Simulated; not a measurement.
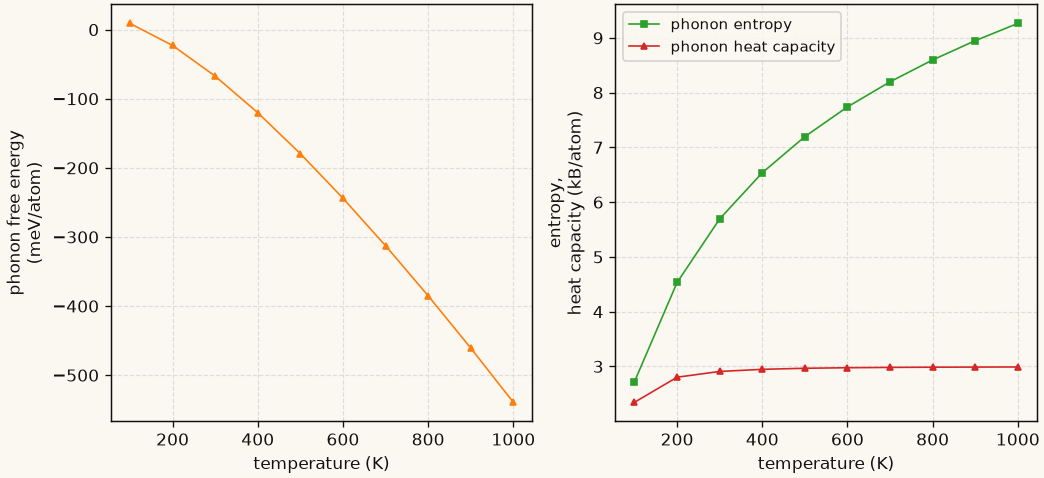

**Figure.** Phonon free energy, phonon entropy and phonon heat capacity against temperature for YSb, space group F-43m (No. 216) (cell built by us, not taken from a database).

The phonon free energy falls from 9 meV/atom at temperature 100 K to −539 meV/atom at 1000 K. The phonon entropy rises from 2.723 kB/atom at temperature 100 K to 9.265 kB/atom at 1000 K. The phonon heat capacity rises from 2.346 kB/atom at temperature 100 K to 2.991 kB/atom at 1000 K. The zero point phonon energy is 20.7 meV/atom.

Computed with an electronic-structure code: plane-wave density functional theory, PAW datasets, Gaussian smearing 0.05 eV: harmonic lattice thermodynamics at fixed volume from displacements in the supercell given; kB is Boltzmann's constant. Level: PBEsol, no spin polarisation.

| setting | value |
| --- | --- |
| PAW set | soft_2 |
| wave cutoff | 420 eV |
| symmetry use | detected |
| k mesh of unit cell | 6×6×6 |
| supercell | (2, 2, 2) |

Cell as given: a = 4.851 Å, b = 4.851 Å, c = 4.851 Å, α = 60.00°, β = 60.00°, γ = 60.00°; 2 atoms.

Cost: the PBEsol phonon run behind this took 17 s of wall time on 4 threads of AMD EPYC 9R45 (Zen 5), with a peak memory of 2.2 GiB. The command was `dft run input.yaml --threads 4 --pin off --max-ram 8192MiB --backend cpu --events-out ev --progress --plain --runs-dir out`. The host was shared, so the time is rough. The program was a development build.
